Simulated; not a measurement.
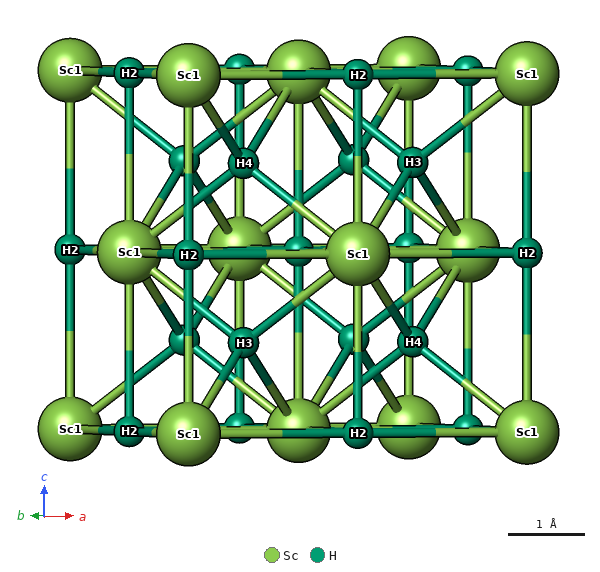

Reference structure: solid ScH$_{3}$ (built on the BiF3 type). A ball-and-stick model of the conventional cell (4 times the calculation's cell), seen from a free direction. Lengths and directions refer to the drawn axes.

These are results of DFT PBE, scalar-relativistic, plane waves, PAW, not measurements. Set-up: plane-wave cutoff 420 eV; k-point mesh 12 × 12 × 12; occupations gaussian; smearing width 0.05 eV; no spin polarisation.

Change: All lengths are scaled by +1.3 % (volume +4.0 %), the atoms keeping their fractional coordinates. No relaxation follows.

### Predict the response.

Among the bonded contacts that change: H–Sc 2.380 → 2.411 Å, H–Sc 2.061 → 2.088 Å. The space group stays Fm-3m (No. 225). It costs 3.6 meV per atom. The pressure goes from 0.0 to −4.1 GPa. All forces vanish by symmetry.

Run times: of two timed runs behind this (PBE single point; inputs of 4 atoms), the shorter needed 0.77 s of wall time and the longer 0.8 s, on 2 threads of Arm Neoverse V2. The hosts were shared with other jobs. The program was a development build.
